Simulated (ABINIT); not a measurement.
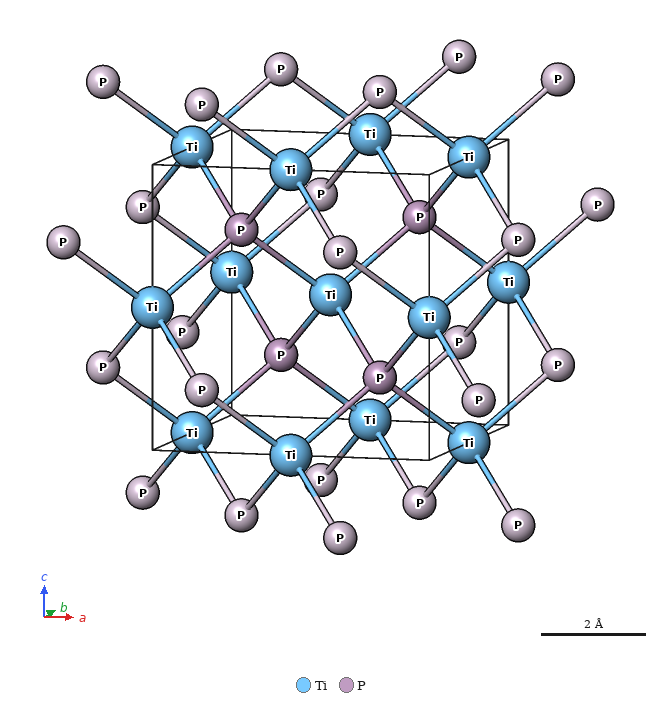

Figure 1. The structure (ball-and-stick view of the cell 4 times as large as that of the calculation, set on its symmetry axes, seen slightly off an axis; neighbours outside the cell are drawn fainter).

## Phonon calculation, with input and output: TiP (part 1 of 2)

- system: TiP (2 atoms in the cell)
- method: Kohn-Sham DFT of a periodic cell, PW91, PseudoDojo NC SR PBE v0.5 standard, no spin polarisation (ABINIT 10.8.3)

The structure was built on a prototype by a generator; it need not be a known phase.

What the program printed:
```
.Version 10.8.3 of ABINIT
 DATASET    1 : space group F-4 3 m (#216); Bravais cF (face-center cubic)
================================================================================
 Values of the parameters that define the memory need for DATASET  1.
     intxc =       0    ionmov =       0      iscf =       7    lmnmax =       6
     lnmax =       6     mgfft =      45  mpssoang =       3    mqgrid =    3001
     natom =       2  nloc_mem =       1    nspden =       1   nspinor =       1
    nsppol =       1      nsym =      24    n1xccc =    2501    ntypat =       2
    occopt =       3   xclevel =       2
       mpw =        3242          nfft =       91125          nkpt =          10
================================================================================
================================================================================

 DATASET    2 : space group F-4 3 m (#216); Bravais cF (face-center cubic)
================================================================================
 Values of the parameters that define the memory need for DATASET  2 (RF).
     intxc =       0      iscf =       7    lmnmax =       6     lnmax =       6
     mgfft =      45  mpssoang =       3    mqgrid =    3001     natom =       2
  nloc_mem =       1    nspden =       1   nspinor =       1    nsppol =       1
      nsym =      24    n1xccc =    2501    ntypat =       2    occopt =       3
   xclevel =       2
      nfft =       91125          nkpt =         128
================================================================================
================================================================================

--------------------------------------------------------------------------------
------------- Echo of variables that govern the present computation ------------
--------------------------------------------------------------------------------
 -outvars: echo values of preprocessed input variables --------
            acell      1.8897261259E+00  1.8897261259E+00  1.8897261259E+00 Bohr
              amu      4.78800000E+01  3.09737620E+01
             ecut      3.80000000E+01 Hartree
           getwfk1          0
           getwfk2          1
              ixc     -109134
           jdtset        1    2
                       outvar_i_n : Printing only first  50 k-points.
           kptopt1          1
           kptopt2          2
         kptrlatt        4   -4    4     -4    4    4     -4   -4    4
          kptrlen      4.19564553E+01
            natom           2
            nband1         17
            nband2         17
           nbdbuf1          4
           nbdbuf2          2
           ndtset           2
            ngfft          45      45      45
             nkpt1         10
             nkpt2        128
            nline1          6
            nline2          4
             nqpt1          0
             nqpt2          1
            nstep          80
             nsym          24
           ntypat           2
                       prtocc : prtvol=0, do not print more k-points.
           occopt           3
        optdriver1          0
        optdriver2          1
           prtden           0
        prtebands           0
           prteig           0
            prtwf1          1
            prtwf2          0
           rfphon1          0
           rfphon2          1
            rprim      0.0000000000E+00  2.7753000000E+00  2.7753000000E+00
                       2.7753000000E+00  0.0000000000E+00  2.7753000000E+00
                       2.7753000000E+00  2.7753000000E+00  0.0000000000E+00
           shiftk      5.00000000E-01  5.00000000E-01  5.00000000E-01
          spgroup         216
           tolvrs1     1.00000000E-15
           tolvrs2     1.00000000E-08
           tolwfr1     1.00000000E-14
           tolwfr2     0.00000000E+00
           tsmear      1.83747000E-03 Hartree
            typat      1  2
                       outvars : Printing only first  50 k-points.
           xangst      2.7753000000E+00  2.7753000000E+00  2.7753000000E+00
                       1.3876500000E+00  1.3876500000E+00  1.3876500000E+00
            xcart      5.2445569172E+00  5.2445569172E+00  5.2445569172E+00
                       2.6222784586E+00  2.6222784586E+00  2.6222784586E+00
             xred      5.0000000000E-01  5.0000000000E-01  5.0000000000E-01
                       2.5000000000E-01  2.5000000000E-01  2.5000000000E-01
            znucl       22.00000   15.00000

================================================================================

 chkinp: Checking input parameters for consistency, jdtset=   1.

 chkinp: Checking input parameters for consistency, jdtset=   2.

================================================================================
== DATASET  1 ==================================================================

--- !DatasetInfo
iteration_state: {dtset: 1, }
dimensions: {natom: 2, nkpt: 10, mband: 17, nsppol: 1, nspinor: 1, nspden: 1, mpw: 3242, }
cutoff_energies: {ecut:  38.0, pawecutdg:  -1.0, }
electrons: {nelect:   1.70000000E+01, charge:   0.00000000E+00, occopt:   3.00000000E+00, tsmear:   1.83747000E-03, }
meta: {optdriver: 0, ionmov: 0, optcell: 0, iscf: 7, paral_kgb: 0, }
...

 Real(R)+Recip(G) space primitive vectors, cartesian coordinates (Bohr,Bohr^-1):
 R(1)=  0.0000000  5.2445569  5.2445569  G(1)= -0.0953369  0.0953369  0.0953369
 R(2)=  5.2445569  0.0000000  5.2445569  G(2)=  0.0953369 -0.0953369  0.0953369
 R(3)=  5.2445569  5.2445569  0.0000000  G(3)=  0.0953369  0.0953369 -0.0953369
 Unit cell volume ucvol=  2.8850703E+02 bohr^3
 Angles (23,13,12)=  6.00000000E+01  6.00000000E+01  6.00000000E+01 degrees

 getcut: wavevector=  0.0000  0.0000  0.0000  ngfft=  45  45  45
         ecut(hartree)=     38.000   => boxcut(ratio)=   2.13782

--- Pseudopotential description ------------------------------------------------
- pspini: atom type   1  psp file is ./Ti.upf
  22.00000  12.00000  171031                  znucl, zion, pspdat
12 -101130 2 -1 1586                          pspcod,pspxc,lmax,lloc,mmax
     nproj     2     2     2

- pspini: atom type   2  psp file is ./P.upf
  15.00000   5.00000  171031                  znucl, zion, pspdat
12 -101130 2 -1 1298                          pspcod,pspxc,lmax,lloc,mmax
     nproj     2     2     2

   3.86589346E+02                                ecore*ucvol(ha*bohr**3)
--------------------------------------------------------------------------------

================================================================================

--- !BeginCycle
iteration_state: {dtset: 1, }
solver: {iscf: 7, nstep: 80, nline: 6, wfoptalg: 0, }
tolerances: {tolwfr: 1.00E-14, tolvrs: 1.00E-15, }
...

     iter   Etot(hartree)      deltaE(h)  residm     vres2
 ETOT  1  -66.279196132129    -6.628E+01 8.161E-02 3.715E+02
 ETOT  2  -66.107939903824     1.713E-01 1.014E-05 1.607E+03
 ETOT  3  -66.364331275693    -2.564E-01 2.140E-03 1.258E+01
 ETOT  4  -66.366320576092    -1.989E-03 1.605E-05 2.505E-01
 ETOT  5  -66.366357691794    -3.712E-05 5.812E-07 1.350E-02
 ETOT  6  -66.366359750517    -2.059E-06 2.690E-08 1.557E-04
 ETOT  7  -66.366359769685    -1.917E-08 4.136E-10 3.016E-06
 ETOT  8  -66.366359769814    -1.290E-10 3.040E-12 1.101E-06
 ETOT  9  -66.366359769962    -1.480E-10 1.509E-12 4.012E-09
 ETOT 10  -66.366359769968    -5.414E-12 9.957E-15 2.391E-11
 ETOT 11  -66.366359769963     4.619E-12 9.594E-15 6.026E-13
 ETOT 12  -66.366359769961     1.720E-12 9.606E-15 5.014E-15
 ETOT 13  -66.366359769964    -3.112E-12 9.612E-15 4.633E-17

 At SCF step   13  max residual=  9.61E-15 < tolwfr=  1.00E-14 AND vres2   =  4.63E-17 < tolvrs=  1.00E-15 =>converged.

 Cartesian components of stress tensor (hartree/bohr^3)
  sigma(1 1)=  1.61610054E-06  sigma(3 2)=  0.00000000E+00
  sigma(2 2)=  1.61610054E-06  sigma(3 1)=  0.00000000E+00
  sigma(3 3)=  1.61610054E-06  sigma(2 1)=  0.00000000E+00

--- !ResultsGS
iteration_state: {dtset: 1, }
comment   : Summary of ground state results
lattice_vectors:
- [  0.0000000,   5.2445569,   5.2445569, ]
- [  5.2445569,   0.0000000,   5.2445569, ]
- [  5.2445569,   5.2445569,   0.0000000, ]
lattice_lengths: [   7.41692,    7.41692,    7.41692, ]
lattice_angles: [ 60.000,  60.000,  60.000, ] # degrees, (23, 13, 12)
lattice_volume:   2.8850703E+02
convergence: {deltae: -3.112E-12, res2:  4.633E-17, residm:  9.612E-15, diffor: null, }
etotal    :  -6.63663598E+01
entropy   :   0.00000000E+00
fermie    :   2.15692686E-01
cartesian_stress_tensor: # hartree/bohr^3
- [  1.61610054E-06,   0.00000000E+00,   0.00000000E+00, ]
- [  0.00000000E+00,   1.61610054E-06,   0.00000000E+00, ]
- [  0.00000000E+00,   0.00000000E+00,   1.61610054E-06, ]
pressure_GPa:  -4.7547E-02
xred      :
- [  5.0000E-01,   5.0000E-01,   5.0000E-01, Ti]
- [  2.5000E-01,   2.5000E-01,   2.5000E-01,  P]
cartesian_forces: # hartree/bohr
- [ -9.94745639E-29,  -9.94745639E-29,   2.98423692E-28, ]
- [  9.94745639E-29,   9.94745639E-29,  -2.98423692E-28, ]
force_length_stats: {min:   3.29919805E-28, max:   3.29919805E-28, mean:   3.29919805E-28, }
...

 Integrated electronic density in atomic spheres:
 ------------------------------------------------
 Atom  Sphere_radius  Integrated_density
    1        2.00000          9.50802450
    2        2.00000          2.85976820
================================================================================

 ----iterations are completed or convergence reached----

 Mean square residual over all n,k,spin=   33.707E-16; max=  96.117E-16
 reduced coordinates (array xred) for    2 atoms
       0.500000000000      0.500000000000      0.500000000000
       0.250000000000      0.250000000000      0.250000000000
 rms dE/dt=  1.5239E-27; max dE/dt=  2.1541E-27; dE/dt below (all hartree)
    1      -0.000000000000     -0.000000000000      0.000000000000
    2      -0.000000000000     -0.000000000000      0.000000000000

 cartesian coordinates (angstrom) at end:
    1      2.77530000000000     2.77530000000000     2.77530000000000
    2      1.38765000000000     1.38765000000000     1.38765000000000

 cartesian forces (hartree/bohr) at end:
    1     -0.00000000000000    -0.00000000000000     0.00000000000000
    2      0.00000000000000     0.00000000000000    -0.00000000000000
 frms,max,avg= 1.9047929E-28 2.9842369E-28   0.000E+00  0.000E+00  0.000E+00 h/b

 cartesian forces (eV/Angstrom) at end:
    1     -0.00000000000000    -0.00000000000000     0.00000000000000
    2      0.00000000000000     0.00000000000000    -0.00000000000000
 frms,max,avg= 9.7948388E-27 1.5345563E-26   0.000E+00  0.000E+00  0.000E+00 e/A
 length scales=  1.889726125908  1.889726125908  1.889726125908 bohr
              =  1.000000000000  1.000000000000  1.000000000000 angstroms
 Fermi (or HOMO) energy (hartree) =   0.21569   Average Vxc (hartree)=  -0.35976
 Eigenvalues (hartree) for nkpt=  10  k points:
 kpt#   1, nband= 17, wtk=  0.09375, kpt= -0.1250 -0.2500  0.0000 (reduced coord)
  -1.89657   -1.02475   -1.02432   -1.02431   -0.17550    0.08831    0.12096    0.12191
   0.21799    0.23768    0.31910    0.34550    0.36143    0.41339    0.47635    0.51203
   0.53106
      occupation numbers for kpt#   1
   2.00000    2.00000    2.00000    2.00000    2.00000    2.00000    2.00000    2.00000
   0.44586    0.00001    0.00000    0.00000    0.00000    0.00000    0.00000    0.00000
   0.00000
 prteigrs : prtvol=0 or 1, do not print more k-points.

--- !EnergyTerms
iteration_state     : {dtset: 1, }
comment             : Components of total free energy in Hartree
kinetic             :  2.59942639333943E+01
hartree             :  1.79591414341959E+01
xc                  : -1.08166120280839E+01
Ewald energy        : -4.15227644906730E+01
psp_core            :  1.33996506582163E+00
local_psp           : -6.09322553060306E+01
non_local_psp       :  1.61266739463269E+00
internal            : -6.63655939967430E+01
'-kT*entropy'       : -7.65773221438590E-04
total_energy        : -6.63663597699644E+01
total_energy_eV     : -1.80592064944024E+03
band_energy         : -9.39794883991674E+00
...

 Cartesian components of stress tensor (hartree/bohr^3)
  sigma(1 1)=  1.61610054E-06  sigma(3 2)=  0.00000000E+00
  sigma(2 2)=  1.61610054E-06  sigma(3 1)=  0.00000000E+00
  sigma(3 3)=  1.61610054E-06  sigma(2 1)=  0.00000000E+00

-Cartesian components of stress tensor (GPa)         [Pressure= -4.7547E-02 GPa]
- sigma(1 1)=  4.75473195E-02  sigma(3 2)=  0.00000000E+00
- sigma(2 2)=  4.75473195E-02  sigma(3 1)=  0.00000000E+00
- sigma(3 3)=  4.75473195E-02  sigma(2 1)=  0.00000000E+00

================================================================================
== DATASET  2 ==================================================================
```

The PW91 phonon run behind this took 6.1 min on one thread of Arm Neoverse V1. The host was shared, so the time is rough.
